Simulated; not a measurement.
# Geometry relaxation of AlN (part 1 of 2)

The run: geometry relaxation of AlN (P6₃mc, 4 atoms in the cell). Method and program: DFT, PBEsol, plane waves, PAW, no spin polarisation.

The structure was built on a prototype by a generator. The geometry comes from this level: PBE. Figures and captions count atoms from 1; the log counts them from 0 in places.

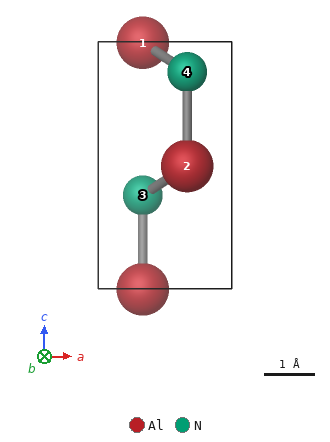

Fig. 1: The input geometry (ball-and-stick view of the cell of the calculation, along the b axis; atoms are numbered from 1 in the order of the input).

**Results in brief**

```csv
quantity,value
outcome,converged
space group (tolerance 0.01 Å),P6₃mc (186)
electrons treated,16
free energy,−1811.9166 eV
Fermi energy,9.094 eV
gap on the k-point mesh,4.09 eV
pressure,−0.01 GPa
final volume,41.85 Å³
largest force (length of the vector) at the end,under 0.001 eV/Å
final cell,"a = 3.114 Å, b = 3.114 Å, c = 4.984 Å, α = 90.00°, β = 90.00°, γ = 120.00°"
hardware,"4 threads of Intel Xeon @ 2.50GHz (Skylake/Cascade Lake), 12 GiB of memory available, shared host"
wall time,8.2 s (CPU time 29 s)
peak memory,0.46 GiB
```

**Input**
```yaml
crystal:
  lattice:
    - [3.1301934354, 0.0, 0.0]
    - [-1.5650967177, 2.7108270338, 0.0]
    - [0.0, 0.0, 5.0179194802]
  atoms:
    - { symbol: Al, position: [0.3333333333, 0.6666666667, -0.0032711563] }
    - { symbol: Al, position: [0.6666666667, 0.3333333333, 0.4967288437] }
    - { symbol: "N", position: [0.3333333333, 0.6666666667, 0.3782711563] }
    - { symbol: "N", position: [0.6666666667, 0.3333333333, 0.8782711563] }
kpoints:
  mp_grid: { grid: [12, 12, 6] }
hamiltonian:
  xc: pbesol
scf:
  occupations: { method: fermi_dirac, width: 0.02 }
relax:
  f_tol: 0.005
  cell: {}
output:
  write_density: true
  write_potential: true
  elf: true
  volumetric_format: npy
```

Run as:
```bash
dft run input.yaml --threads 4 --pin off --max-ram 7372MiB --backend cpu --events-out ev --progress --plain --runs-dir out
```

**What the program printed**
```
Engine: dft, x86_64-unknown-linux-gnu
Pseudopotentials: kind: paw
Pseudopotential: Al, paw, valence charge 3, recommended cutoff 420 eV (normal), Al.paw
Pseudopotential: N, paw, valence charge 5, recommended cutoff 420 eV (normal), N.paw
Functional definition: PBEsol
  exchange = pbesol_x
  correlation = pbesol_c
Crystal: 4 atoms, lattice volume = 42.579 Å³
Basis set: ecut = 420 eV, 833 PW (Γ), exchange–correlation on 48×48×72 points (8 copies of the dense FFT grid, shifted against one another)
Bands: 12, of which v1, the nominal top of the filled ones, is band 8 counted from 1 (7 counted from 0)
Symmetry: 12 space group operations
Space group: P63mc (ITA 186), of the structure as read, at distance tolerance 3.5e-5 Å
k-points: 76 of 864 (time reversal used)
Non-local potential: Al, projectors of the file, l = 0: 2, l = 1: 2, l = 2: 1
Non-local potential: N, projectors of the file, l = 0: 2, l = 1: 2, l = 2: 1
PAW form: soft (Blöchl's): semilocal exchange-correlation on the pseudo side does not see the compensation charge
PAW frozen core: Al, regenerated for the run's functional, and the local potential with it (the file was generated under x = pbe(κ = 0.804, μ = 0.2195149727645171), c = pbe(β = 0.06672455060314922))
PAW frozen core: N, regenerated for the run's functional, and the local potential with it (the file was generated under x = pbe(κ = 0.804, μ = 0.2195149727645171), c = pbe(β = 0.06672455060314922))
PAW one-centre angular grid: Al, 110 points (default); XC on 64 Gauss nodes
PAW one-centre angular grid: N, 110 points (default); XC on 64 Gauss nodes
Initial density: superposition of atomic densities (neutral atoms: chi_scale 0, normalization atom), corrected by the library's trained network
Initial wavefunctions: pseudopotential atomic-orbital guess
Functional: x = pbesol(κ = 0.804, μ = 0.12345679012345678), c = pbesol(β = 0.046)
SCF iter   1: F=—  HF=-1811.922870 eV  |F-HF|=—  |Δ(HF+E_count)|=         —  Δρ=1.03e-2  dr2=4.85e-2  ethr=1.77e-3  ⟨swp⟩=6.3  Hψ=6236  notcnv=0
preconditioner: auto → none  [insulator: Δε(μ)=3.876 eV  Ē_g=12.809 eV  σ=0.020 eV  W_gap=1.00  n_scr=2 (ndim 8)  ℏωp=22.8 eV  f_vac=0.000  D(μ)=0.00/eV (n_scr^D=0)  ε∞_Penn≈4.2]
SCF iter   2: F=—  HF=-1811.909201 eV  |F-HF|=—  |Δ(HF+E_count)|=   1.37e-2  Δρ=1.29e-3  dr2=7.66e-4  ethr=3.03e-4  ⟨swp⟩=3.0  Hψ=2275  notcnv=0
SCF iter   3: F=—  HF=-1811.909050 eV  |F-HF|=—  |Δ(HF+E_count)|=   1.51e-4  Δρ=4.73e-4  dr2=5.30e-5  ethr=4.79e-6  ⟨swp⟩=2.0  Hψ=1430  notcnv=0
SCF iter   4: F=—  HF=-1811.908930 eV  |F-HF|=—  |Δ(HF+E_count)|=   1.21e-4  Δρ=2.18e-5  dr2=8.24e-8  ethr=6.25e-10  ⟨swp⟩=6.5  Hψ=5610  notcnv=0
iter 5 did not close the SCF: its close was put off for the readings that it lacked (scf_convergence_deferred on its scf_iter line)
SCF iter   5: F=-1811.908930 eV  HF=-1811.908930 eV  |F-HF|=1.42e-10  |Δ(HF+E_count)|=   3.38e-8  Δρ=1.33e-6  dr2=3.68e-10  ethr=5.15e-10  ⟨swp⟩=2.3  Hψ=1498  notcnv=0
SCF iter   6: F=-1811.908930 eV  HF=-1811.908930 eV  |F-HF|=1.14e-12  |Δ(HF+E_count)|=  2.08e-10  Δρ=2.55e-7  dr2=1.37e-11  ethr=2.30e-12  ⟨swp⟩=3.7  Hψ=4204  notcnv=0
SCF 1 converged in 6 iterations: F = -1811.908930 eV  dr2 = 1.37e-11
  greatest PAW one-centre occupation: 0.784 electrons in one spin orbital (limit 2), on the N atom at site 3 (counted from 0), in its partial waves of l = 0
relax step   1: F+E_penalty+E_count = -1811.90892971 eV  Δ(F+E_penalty+E_count) = +0.000e0 eV  max|allowed force component| = 2.068e-3 eV/Å  Δτ_max = 0.0000 Å  P = -3.357 GPa  Ω = 42.579 Å³  (6 SCF iters, accepted)
Crystal: 4 atoms, lattice volume = 42.206 Å³
Initial density: handed on by an earlier stage of this run
Initial wavefunctions: those handed on with the density
iter 1 solved again at ethr=1.16e-5 eV; its pass at ethr=3.10e-3 eV (dr2=1.85e-3 eV) is discarded
SCF iter   1: F=—  HF=-1811.916664 eV  |F-HF|=—  |Δ(HF+E_count)|=         —  Δρ=1.98e-3  dr2=1.91e-3  ethr=1.16e-5  ⟨swp⟩=1.0  Hψ=5717  notcnv=0
preconditioner: auto → none  [insulator: Δε(μ)=4.041 eV  Ē_g=12.961 eV  σ=0.020 eV  W_gap=1.00  n_scr=2 (ndim 8)  ℏωp=22.9 eV  f_vac=0.000  D(μ)=0.00/eV (n_scr^D=0)  ε∞_Penn≈4.1]
SCF iter   2: F=—  HF=-1811.916103 eV  |F-HF|=—  |Δ(HF+E_count)|=   5.61e-4  Δρ=3.29e-4  dr2=5.14e-5  ethr=1.16e-5  ⟨swp⟩=2.3  Hψ=1582  notcnv=0
SCF iter   3: F=—  HF=-1811.915970 eV  |F-HF|=—  |Δ(HF+E_count)|=   1.33e-4  Δρ=1.21e-4  dr2=4.34e-6  ethr=3.22e-7  ⟨swp⟩=2.0  Hψ=1434  notcnv=0
iter 4 did not close the SCF: its close was put off for the readings that it lacked (scf_convergence_deferred on its scf_iter line)
SCF iter   4: F=-1811.915969 eV  HF=-1811.915969 eV  |F-HF|=1.62e-9  |Δ(HF+E_count)|=   1.33e-6  Δρ=5.60e-6  dr2=6.52e-9  ethr=2.71e-8  ⟨swp⟩=2.0  Hψ=1425  notcnv=0
iter 5 did not close the SCF: its close was put off for the readings that it lacked (scf_convergence_deferred on its scf_iter line)
SCF iter   5: F=-1811.915969 eV  HF=-1811.915969 eV  |F-HF|=2.23e-11  |Δ(HF+E_count)|=   2.49e-9  Δρ=7.74e-7  dr2=1.45e-10  ethr=4.08e-11  ⟨swp⟩=2.6  Hψ=1441  notcnv=0
SCF iter   6: F=-1811.915969 eV  HF=-1811.915969 eV  |F-HF|=1.36e-12  |Δ(HF+E_count)|=  5.46e-11  Δρ=1.45e-7  dr2=5.27e-12  ethr=1.00e-12  ⟨swp⟩=3.5  Hψ=3988  notcnv=0
SCF 2 converged in 6 iterations: F = -1811.915969 eV  dr2 = 5.27e-12
  greatest PAW one-centre occupation: 0.785 electrons in one spin orbital (limit 2), on the N atom at site 3 (counted from 0), in its partial waves of l = 0
relax step   2: F+E_penalty+E_count = -1811.91596868 eV  Δ(F+E_penalty+E_count) = -7.039e-3 eV  max|allowed force component| = 3.519e-3 eV/Å  Δτ_max = 0.0005 Å  P = -1.636 GPa  Ω = 42.206 Å³  energy of the carried Pulay correction = +1.196e-3 eV  (6 SCF iters, dr2 threshold 4.00e-7 eV, accepted)
Crystal: 4 atoms, lattice volume = 41.858 Å³
Basis set: ecut = 420 eV, 809 PW (Γ), exchange–correlation on 48×48×72 points (8 copies of the dense FFT grid, shifted against one another)
iter 1 solved again at ethr=1.03e-5 eV; its pass at ethr=3.10e-3 eV (dr2=1.65e-3 eV) is discarded
SCF iter   1: F=—  HF=-1811.919481 eV  |F-HF|=—  |Δ(HF+E_count)|=         —  Δρ=1.88e-3  dr2=1.70e-3  ethr=1.03e-5  ⟨swp⟩=1.0  Hψ=5653  notcnv=0
preconditioner: auto → none  [insulator: Δε(μ)=4.108 eV  Ē_g=13.025 eV  σ=0.020 eV  W_gap=1.00  n_scr=2 (ndim 8)  ℏωp=23.0 eV  f_vac=0.000  D(μ)=0.00/eV (n_scr^D=0)  ε∞_Penn≈4.1]
SCF iter   2: F=—  HF=-1811.918977 eV  |F-HF|=—  |Δ(HF+E_count)|=   5.03e-4  Δρ=3.12e-4  dr2=4.58e-5  ethr=1.03e-5  ⟨swp⟩=2.3  Hψ=1547  notcnv=0
SCF iter   3: F=—  HF=-1811.918847 eV  |F-HF|=—  |Δ(HF+E_count)|=   1.30e-4  Δρ=1.15e-4  dr2=3.82e-6  ethr=2.86e-7  ⟨swp⟩=2.0  Hψ=1434  notcnv=0
iter 4 did not close the SCF: its close was put off for the readings that it lacked (scf_convergence_deferred on its scf_iter line)
SCF iter   4: F=-1811.918846 eV  HF=-1811.918846 eV  |F-HF|=1.31e-9  |Δ(HF+E_count)|=   1.21e-6  Δρ=5.26e-6  dr2=5.71e-9  ethr=2.39e-8  ⟨swp⟩=2.0  Hψ=1418  notcnv=0
iter 5 did not close the SCF: its close was put off for the readings that it lacked (scf_convergence_deferred on its scf_iter line)
SCF iter   5: F=-1811.918846 eV  HF=-1811.918846 eV  |F-HF|=5.07e-11  |Δ(HF+E_count)|=   2.12e-9  Δρ=9.25e-7  dr2=1.75e-10  ethr=3.57e-11  ⟨swp⟩=2.7  Hψ=1464  notcnv=0
SCF iter   6: F=-1811.918846 eV  HF=-1811.918846 eV  |F-HF|=1.82e-12  |Δ(HF+E_count)|=  8.55e-11  Δρ=1.44e-7  dr2=5.56e-12  ethr=1.09e-12  ⟨swp⟩=3.4  Hψ=4065  notcnv=0
SCF 3 converged in 6 iterations: F = -1811.918846 eV  dr2 = 5.56e-12
relax step   3: F+E_penalty+E_count = -1811.91884580 eV  Δ(F+E_penalty+E_count) = -2.877e-3 eV  max|allowed force component| = 1.912e-3 eV/Å  Δτ_max = 0.0004 Å  P = +0.038 GPa  Ω = 41.858 Å³  energy of the carried Pulay correction = +2.322e-3 eV  (6 SCF iters, dr2 threshold 4.00e-7 eV, accepted)
Initial wavefunctions: pseudopotential atomic-orbital guess (no wavefunctions were taken with the density)
iter 1 solved again at ethr=5.97e-9 eV; its pass at ethr=3.10e-3 eV (dr2=9.55e-7 eV) is discarded
SCF iter   1: F=—  HF=-1811.916754 eV  |F-HF|=—  |Δ(HF+E_count)|=         —  Δρ=9.96e-5  dr2=5.83e-7  ethr=5.97e-9  ⟨swp⟩=3.2  Hψ=8939  notcnv=0
preconditioner: auto → none  [insulator: Δε(μ)=4.093 eV  Ē_g=13.012 eV  σ=0.020 eV  W_gap=1.00  n_scr=2 (ndim 8)  ℏωp=23.0 eV  f_vac=0.000  D(μ)=0.00/eV (n_scr^D=0)  ε∞_Penn≈4.1]
SCF iter   2: F=—  HF=-1811.916638 eV  |F-HF|=—  |Δ(HF+E_count)|=   1.16e-4  Δρ=4.75e-5  dr2=1.07e-7  ethr=3.64e-9  ⟨swp⟩=2.0  Hψ=1520  notcnv=0
SCF iter   3: F=—  HF=-1811.916639 eV  |F-HF|=—  |Δ(HF+E_count)|=   2.89e-7  Δρ=6.33e-6  dr2=2.35e-9  ethr=6.71e-10  ⟨swp⟩=2.0  Hψ=1520  notcnv=0
SCF iter   4: F=—  HF=-1811.916639 eV  |F-HF|=—  |Δ(HF+E_count)|=   5.96e-9  Δρ=7.29e-7  dr2=7.44e-11  ethr=1.47e-11  ⟨swp⟩=2.0  Hψ=1499  notcnv=0
iter 5 did not close the SCF: its close was put off for the readings that it lacked (scf_convergence_deferred on its scf_iter line)
SCF iter   5: F=-1811.916639 eV  HF=-1811.916639 eV  |F-HF|=2.73e-12  |Δ(HF+E_count)|=  4.37e-11  Δρ=1.26e-7  dr2=4.43e-12  ethr=1.00e-12  ⟨swp⟩=1.0  Hψ=920  notcnv=0
SCF iter   6: F=-1811.916639 eV  HF=-1811.916639 eV  |F-HF|=0.00e0  |Δ(HF+E_count)|=  9.09e-13  Δρ=1.40e-8  dr2=4.45e-14  ethr=1.00e-12  ⟨swp⟩=3.1  Hψ=3387  notcnv=0
SCF 4 converged in 6 iterations: F = -1811.916639 eV  dr2 = 4.45e-14
relax step   4: F+E_penalty+E_count = -1811.91663875 eV  Δ(F+E_penalty+E_count) = +2.207e-3 eV  max|allowed force component| = 1.942e-3 eV/Å  Δτ_max = 0.0000 Å  P = -0.055 GPa  Ω = 41.858 Å³  stress off target by 5.62e-2 GPa  SCF on the basis re-selected at this cell (its energy is not comparable with the rows above)  (6 SCF iters)
basis re-selected at this cell: Δ(F+E_penalty+E_count) = +2.207e-3 eV, ΔP = -0.093 GPa vs the last step (what re-selecting the basis moved, of the pressure what is left beyond the Pulay correction that the steps carried, after the strain that the cell walked since its last selection, with what the two solves' SCF thresholds leave and, on support functions, any second-order correction that the steps lacked; it is no measure of the basis error at this ecutwfc). This SCF's stress stands 5.62e-2 GPa from its target on what of the cell is left free (relax.cell.stress_tol is 5.00e-2 GPa) and its largest allowed force component is 1.94e-3 eV/Å (relax.f_tol is 5.00e-3 eV/Å): not within both, so this SCF does not close the relaxation
Crystal: 4 atoms, lattice volume = 41.846 Å³
iter 1 solved again at ethr=2.65e-8 eV; its pass at ethr=3.10e-3 eV (dr2=4.24e-6 eV) is discarded
SCF iter   1: F=—  HF=-1811.916789 eV  |F-HF|=—  |Δ(HF+E_count)|=         —  Δρ=9.77e-5  dr2=4.42e-6  ethr=2.65e-8  ⟨swp⟩=2.7  Hψ=6067  notcnv=0
preconditioner: auto → none  [insulator: Δε(μ)=4.092 eV  Ē_g=13.014 eV  σ=0.020 eV  W_gap=1.00  n_scr=2 (ndim 8)  ℏωp=23.0 eV  f_vac=0.000  D(μ)=0.00/eV (n_scr^D=0)  ε∞_Penn≈4.1]
SCF iter   2: F=—  HF=-1811.916673 eV  |F-HF|=—  |Δ(HF+E_count)|=   1.16e-4  Δρ=2.74e-5  dr2=2.68e-7  ethr=2.65e-8  ⟨swp⟩=2.1  Hψ=1367  notcnv=0
SCF iter   3: F=—  HF=-1811.916673 eV  |F-HF|=—  |Δ(HF+E_count)|=   4.83e-8  Δρ=8.29e-6  dr2=1.61e-8  ethr=1.68e-9  ⟨swp⟩=2.0  Hψ=1396  notcnv=0
iter 4 did not close the SCF: its close was put off for the readings that it lacked (scf_convergence_deferred on its scf_iter line)
SCF iter   4: F=-1811.916673 eV  HF=-1811.916673 eV  |F-HF|=5.50e-11  |Δ(HF+E_count)|=  7.04e-10  Δρ=1.13e-6  dr2=2.75e-10  ethr=1.00e-10  ⟨swp⟩=2.0  Hψ=1454  notcnv=0
iter 5 did not close the SCF: its close was put off for the readings that it lacked (scf_convergence_deferred on its scf_iter line)
SCF iter   5: F=-1811.916673 eV  HF=-1811.916673 eV  |F-HF|=1.82e-12  |Δ(HF+E_count)|=  2.02e-11  Δρ=1.86e-7  dr2=4.13e-12  ethr=1.72e-12  ⟨swp⟩=2.4  Hψ=1529  notcnv=0
SCF iter   6: F=-1811.916673 eV  HF=-1811.916673 eV  |F-HF|=2.27e-13  |Δ(HF+E_count)|=  2.05e-12  Δρ=1.45e-8  dr2=3.76e-14  ethr=1.00e-12  ⟨swp⟩=3.0  Hψ=3344  notcnv=0
SCF 5 converged in 6 iterations: F = -1811.916673 eV  dr2 = 3.76e-14
relax step   5: F+E_penalty+E_count = -1811.91667283 eV  Δ(F+E_penalty+E_count) = -3.408e-5 eV  max|allowed force component| = 7.214e-3 eV/Å  Δτ_max = 0.0005 Å  P = -0.006 GPa  Ω = 41.846 Å³  energy of the carried Pulay correction = +3.658e-5 eV  (6 SCF iters, rejected (line search))
Crystal: 4 atoms, lattice volume = 41.847 Å³
iter 1 solved again at ethr=8.55e-9 eV; its pass at ethr=3.10e-3 eV (dr2=1.37e-6 eV) is discarded
SCF iter   1: F=—  HF=-1811.916792 eV  |F-HF|=—  |Δ(HF+E_count)|=         —  Δρ=5.63e-5  dr2=1.42e-6  ethr=8.55e-9  ⟨swp⟩=2.5  Hψ=6028  notcnv=0
preconditioner: auto → none  [insulator: Δε(μ)=4.094 eV  Ē_g=13.014 eV  σ=0.020 eV  W_gap=1.00  n_scr=2 (ndim 8)  ℏωp=23.0 eV  f_vac=0.000  D(μ)=0.00/eV (n_scr^D=0)  ε∞_Penn≈4.1]
SCF iter   2: F=—  HF=-1811.916676 eV  |F-HF|=—  |Δ(HF+E_count)|=   1.17e-4  Δρ=2.12e-5  dr2=1.55e-7  ethr=8.55e-9  ⟨swp⟩=2.4  Hψ=1498  notcnv=0
SCF iter   3: F=—  HF=-1811.916676 eV  |F-HF|=—  |Δ(HF+E_count)|=   2.59e-8  Δρ=4.56e-6  dr2=4.09e-9  ethr=9.70e-10  ⟨swp⟩=2.4  Hψ=1465  notcnv=0
SCF iter   4: F=—  HF=-1811.916676 eV  |F-HF|=—  |Δ(HF+E_count)|=  5.84e-10  Δρ=8.46e-7  dr2=2.19e-10  ethr=2.55e-11  ⟨swp⟩=2.0  Hψ=1509  notcnv=0
iter 5 did not close the SCF: its close was put off for the readings that it lacked (scf_convergence_deferred on its scf_iter line)
SCF iter   5: F=-1811.916676 eV  HF=-1811.916676 eV  |F-HF|=2.27e-12  |Δ(HF+E_count)|=  3.00e-11  Δρ=1.63e-7  dr2=3.37e-12  ethr=1.37e-12  ⟨swp⟩=2.0  Hψ=1346  notcnv=0
SCF iter   6: F=-1811.916676 eV  HF=-1811.916676 eV  |F-HF|=2.27e-13  |Δ(HF+E_count)|=  2.50e-12  Δρ=2.92e-8  dr2=9.52e-14  ethr=1.00e-12  ⟨swp⟩=3.0  Hψ=3344  notcnv=0
SCF 6 converged in 6 iterations: F = -1811.916676 eV  dr2 = 9.52e-14
relax step   6: F+E_penalty+E_count = -1811.91667563 eV  Δ(F+E_penalty+E_count) = -3.688e-5 eV  max|allowed force component| = 1.097e-4 eV/Å  Δτ_max = 0.0001 Å  P = -0.005 GPa  Ω = 41.847 Å³  energy of the carried Pulay correction = +3.444e-5 eV  (6 SCF iters, accepted)
iter 1 solved again at ethr=6.60e-9 eV; its pass at ethr=3.10e-3 eV (dr2=1.06e-6 eV) is discarded
SCF iter   1: F=—  HF=-1811.916751 eV  |F-HF|=—  |Δ(HF+E_count)|=         —  Δρ=5.37e-6  dr2=5.70e-9  ethr=6.60e-9  ⟨swp⟩=3.2  Hψ=8929  notcnv=0
SCF iter   2: F=—  HF=-1811.916635 eV  |F-HF|=—  |Δ(HF+E_count)|=   1.16e-4  Δρ=3.25e-6  dr2=2.33e-9  ethr=3.56e-11  ⟨swp⟩=3.2  Hψ=1882  notcnv=0
SCF iter   3: F=—  HF=-1811.916635 eV  |F-HF|=—  |Δ(HF+E_count)|=  1.17e-10  Δρ=2.11e-6  dr2=8.17e-10  ethr=1.46e-11  ⟨swp⟩=1.0  Hψ=912  notcnv=0
SCF iter   4: F=—  HF=-1811.916635 eV  |F-HF|=—  |Δ(HF+E_count)|=  1.45e-10  Δρ=7.20e-7  dr2=9.31e-11  ethr=5.11e-12  ⟨swp⟩=1.9  Hψ=1247  notcnv=0
iter 5 did not close the SCF: its close was put off for the readings that it lacked (scf_convergence_deferred on its scf_iter line)
SCF iter   5: F=-1811.916635 eV  HF=-1811.916635 eV  |F-HF|=4.55e-13  |Δ(HF+E_count)|=  2.18e-11  Δρ=9.71e-8  dr2=1.92e-12  ethr=1.00e-12  ⟨swp⟩=1.8  Hψ=1218  notcnv=0
SCF iter   6: F=-1811.916635 eV  HF=-1811.916635 eV  |F-HF|=6.82e-13  |Δ(HF+E_count)|=  4.55e-13  Δρ=5.48e-8  dr2=6.20e-13  ethr=1.00e-12  ⟨swp⟩=3.1  Hψ=3348  notcnv=0
SCF 7 converged in 6 iterations: F = -1811.916635 eV  dr2 = 6.20e-13
relax step   7: F+E_penalty+E_count = -1811.91663538 eV  Δ(F+E_penalty+E_count) = +4.026e-5 eV  max|allowed force component| = 1.200e-4 eV/Å  Δτ_max = 0.0000 Å  P = -0.006 GPa  Ω = 41.847 Å³  stress off target by 9.13e-3 GPa  SCF on the basis re-selected at this cell (its energy is not comparable with the rows above)  (6 SCF iters)
```

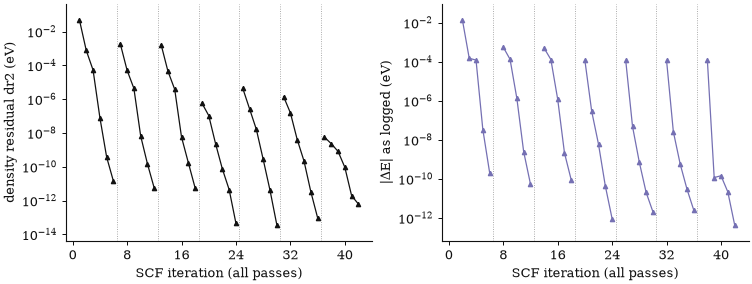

Fig. 2: Convergence of the self-consistent field: density residual dr2 and size of the energy change against the SCF iteration. The dotted lines part the SCF passes of the relaxation: geometry steps, rejected trials and re-solves on a re-selected basis. The 7 passes take 6 iterations each, 42 in all.
